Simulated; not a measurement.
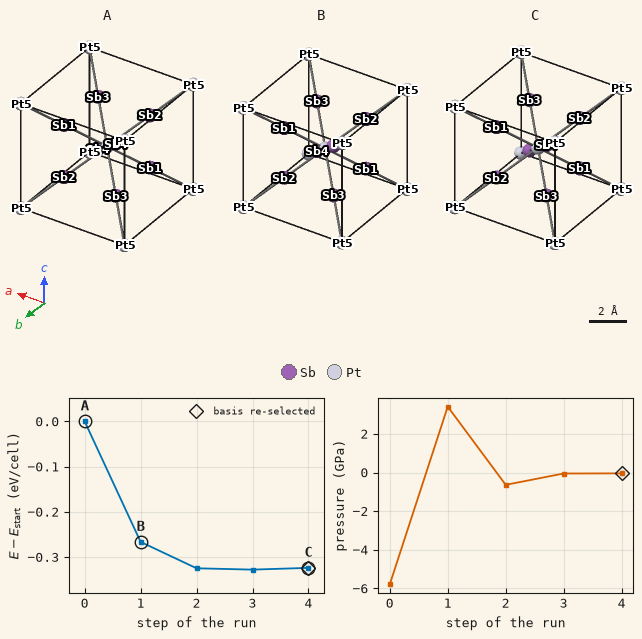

Frames of a relaxation of solid Sb4Pt (a generated structure, set up in Im-3m) (coarse preliminary run), marked on the history of the run. Style: ball-and-stick. Shown: the conventional cell (2 times the calculation's cell), from a free direction. Lengths and directions refer to the drawn axes.

The calculation used an electronic-structure code, DFT PBE, scalar-relativistic, plane waves, PAW. Set-up: plane-wave cutoff 420 eV; k-point mesh 4 × 4 × 4; occupations gaussian; smearing width 0.1 eV; no spin polarisation; cell and atoms relaxed; force threshold 0.04 eV/Å; at most 70 steps.

**What happens along the run?**

The energy falls by 0.324 eV per cell of the calculation in 3 accepted moves (4 points after the start). All forces vanish by symmetry, so only the cell relaxes. The pressure goes from −5.79 to −0.04 GPa. At 1 point the geometry stayed and the basis and grid were re-selected for the new cell (energy shift of 3.9 meV per cell of the calculation at most each time). No atom moves by more than 0.005 Å relative to the cell. The volume changes by −10.2 %, with a = b = c 6.802 → 6.563 Å (−3.5 %). Some distances before and after: Sb1–Pt5 2.946 → 2.842 Å. The space group stays Im-3m (No. 229). Energy changes below include the shifts from bases selected anew. From step 0 to 1: volume −14.2 %, energy −0.266 eV per cell of the calculation. From step 1 to 4: volume +4.6 %, energy −57.4 meV per cell of the calculation.

Cost: the PBE cell relaxation behind this (5 atoms in its input) took 19 s on one thread of Arm Neoverse V1, with a peak memory of 0.42 GiB. Command: `dft run input.yaml --threads 1 --pin off --max-ram 2048MiB --backend cpu --events-out ev --progress --plain --runs-dir out`. The host was shared with other jobs. The program was a development build.
